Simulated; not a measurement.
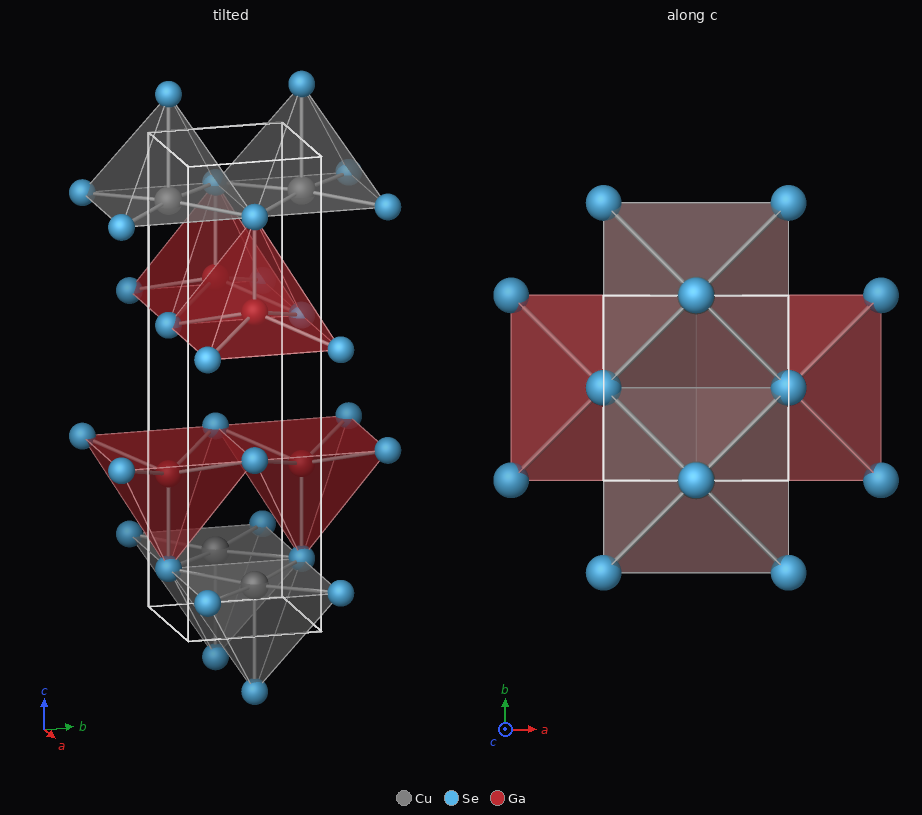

The figure gives a polyhedral picture of the atoms, viewed slightly off an axis and along the c axis. The conventional unit cell is outlined; an atom on or near a face, edge or corner is repeated at each equivalent position. Some atoms of the next cells are drawn as well.

GaCuSe₂, space group P4/nmm (No. 129), a = 3.551 Å, b = 3.551 Å, c = 12.571 Å, α = 90.00°, β = 90.00°, γ = 90.00°. It derives from a structure type filled with these elements by a generator (whether the compound takes this form wasn't checked). Earlier steps of the study, as a rule a relaxation of our own, may have changed the cell and positions, so they can lie some per cent off the listed ones. It went into a calculation with the program.

This one geometry was computed with an electronic-structure code (DFT, plane waves, PAW) at three levels of theory: r2SCAN, PBE with spin-orbit coupling and PBE. It was relaxed beforehand with r2SCAN.

Q: Which level gives the highest pressure at this volume, and what does that say about its equilibrium volume?

A: Highest: PBE with spin-orbit coupling (2.1 GPa) and PBE (2.1 GPa), which points to the largest equilibrium volume. Lowest, with the smallest volume: r2SCAN (-0.1 GPa). Levels within 0.5 GPa of each other can't be told apart.

Q: How does the band gap change with the level of theory?

A: All levels give a metal.

Q: Collect the results in a table.

A:
| level | cutoff (eV) | k-mesh of the run's cell | gap (eV) | pressure (GPa) |
| --- | --- | --- | --- | --- |
| r2SCAN | 500 | 8×8×2 | metal | -0.1 |
| PBE with spin-orbit coupling | 420 | 8×8×2 | metal | 2.1 |
| PBE | 420 | 8×8×2 | metal | 2.1 |

Gaps are taken on the k-mesh, the band path or extra points of each run.

Timing: 3 timed runs behind this (inputs of 8 atoms) took 16 to 24 s of wall time each, on 2 threads of AMD EPYC 7R13 (Zen 3), plus one NVIDIA H100 GPU for one of the runs. Among them: PBE band structure, 18 s on 2 threads; r2SCAN single point, 24 s on 2 threads. Launch command of the longest: `dft run input.yaml --threads 2 --pin off --max-ram 18432MiB --backend cpu --events-out ev --progress --plain --runs-dir out`. Each time covers all that its run computed. The hosts were shared, so the times are rough. The program was a development build.
